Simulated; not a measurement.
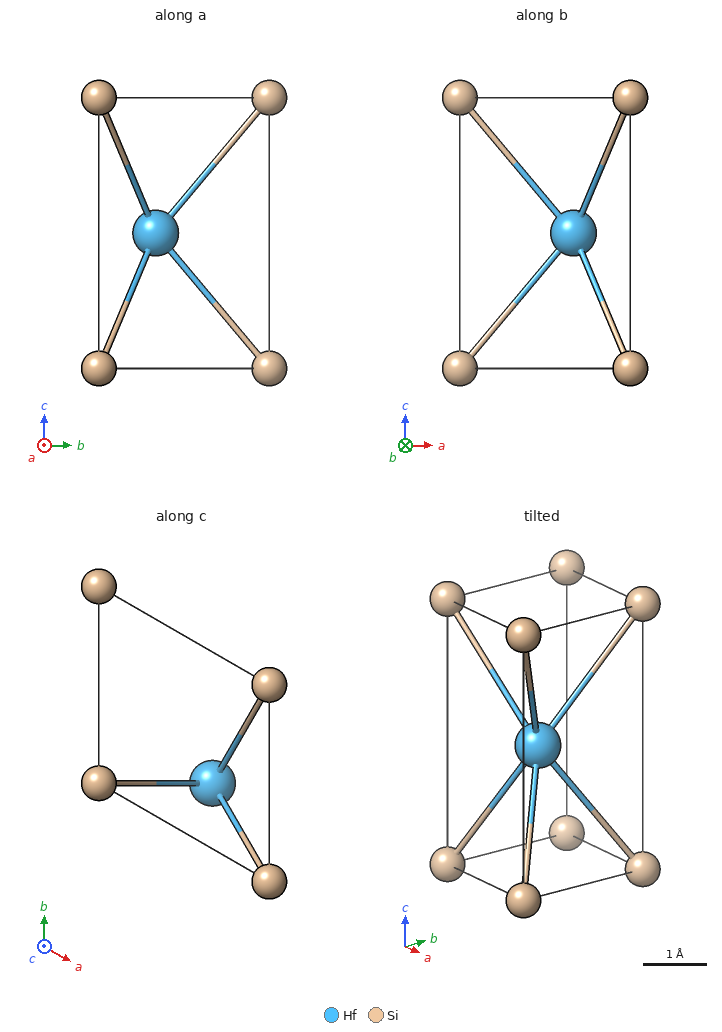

The figure gives a ball-and-stick picture of the atoms, viewed along the a axis, along the b axis, along the c axis and slightly off an axis. The conventional unit cell is drawn as a box.

Lattice parameters: a = 3.126 Å, b = 3.126 Å, c = 4.301 Å, α = 90.00°, β = 90.00°, γ = 120.00°.

Set out the cell and atoms as a table of Wyckoff sites.

Space group P-6m2 (No. 187).
```csv
atom,site,x,y,z
Hf,1f,0.6667,0.3333,0.5000
Si,1a,0.0000,0.0000,0.0000
```

Starting structure: a structure type filled with these elements by a generator (whether the compound takes this form wasn't checked). The structure drawn was relaxed with DFT PBE, scalar-relativistic, plane waves, PAW.

Time and hardware: a run of the PBE cell relaxation behind this (2 atoms in its input) took 3.9 min (wall time) on one thread of Arm Neoverse V1, with a peak memory of 0.64 GiB. The host was shared, and the program was a development build.
